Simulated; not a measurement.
# CaSe: what the fields show

```yaml
crystal:
  lattice:
    - [4.03011, 0.00000, 0.00000]
    - [0.00000, 4.03011, 0.00000]
    - [0.00000, 0.00000, 23.80000]
  atoms:
    - { symbol: Ca, position: [0.00000, 0.00000, 0.29412] }
    - { symbol: Se, position: [0.50000, 0.50000, 0.29412] }
```

A structure generated by program, which may or may not match a known phase.

Theory: DFT PBE, scalar-relativistic, plane waves, PAW.

In a PAW calculation such maps are meaningful between the atoms, not at the nuclei.

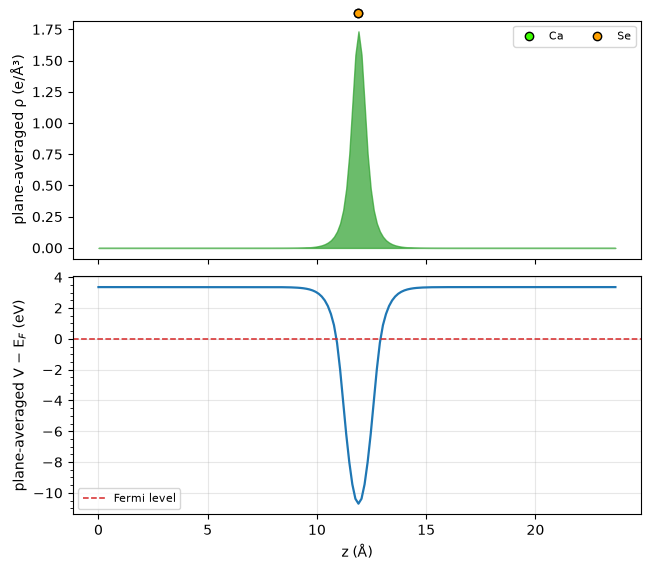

Figure 1. Plane average of the electrostatic potential energy of an electron and of the valence charge density (pseudo) across the slab. Circles mark the heights of the atoms.

> How far above the Fermi level of the calculation is the vacuum level?

3.4 eV. The slab has a gap, so where the Fermi level lies in it, or at its edge, is a convention, and this isn't a work function in the metallic sense.

> How thick is the slab, and how wide the vacuum?

The outermost nuclei are 0.0 Å apart, in 1 atomic plane; the rest of the cell's height, 23.8 Å, is vacuum.

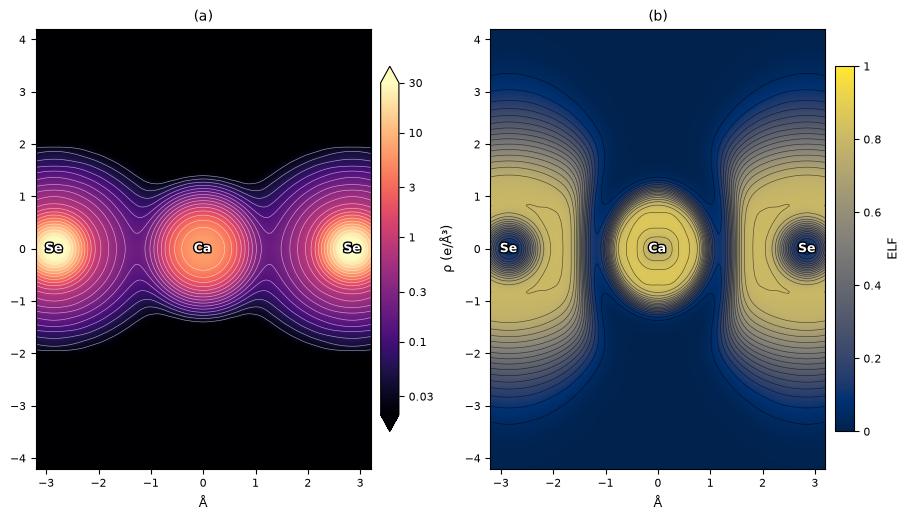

Figure 2. (a) valence pseudo-density; (b) ELF on the (11̄0) plane of the calculation cell, a cut from vacuum to vacuum.

> What do the fields say about this system?

- The plane passes through Ca and Se nuclei.
- Ca–Se (2.85 Å): ρ is about 0.23 e/Å³ halfway, with its minimum of 0.2 e/Å³ about 1.3 Å from Ca; the ELF is about 0.35 at the midpoint: an ionic contact with no shared pair.
- The density dies away to nearly zero in the vacuum.
- The features right at Ca lie inside the PAW spheres, where the map follows smoothed inner orbitals and isn't to be read closely.

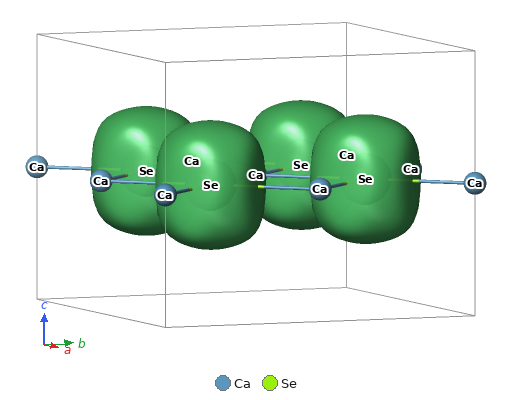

Figure 3. Isosurface of the electron localisation function at 0.7 (green), seen at an oblique angle. Core shells and regions of very low density are left out. Sticks mark near contacts.

> Identify the bonds, lone pairs and shells in this picture.

At this value the surface marks out one region wrapped around Se (its valence shell), counted in one cell of 2 atoms. Counts are for one cell; the picture repeats the cell along the surface.

Time and hardware: the PBE cell relaxation behind this (2 atoms in its input) needed 18 s of wall time on one thread of Arm Neoverse V1, with a peak memory of 0.51 GiB. Launch command: `dft run input.yaml --threads 1 --pin off --max-ram 2048MiB --backend cpu --events-out ev --progress --plain --runs-dir out`. The host was shared with other jobs. The program was a development build.
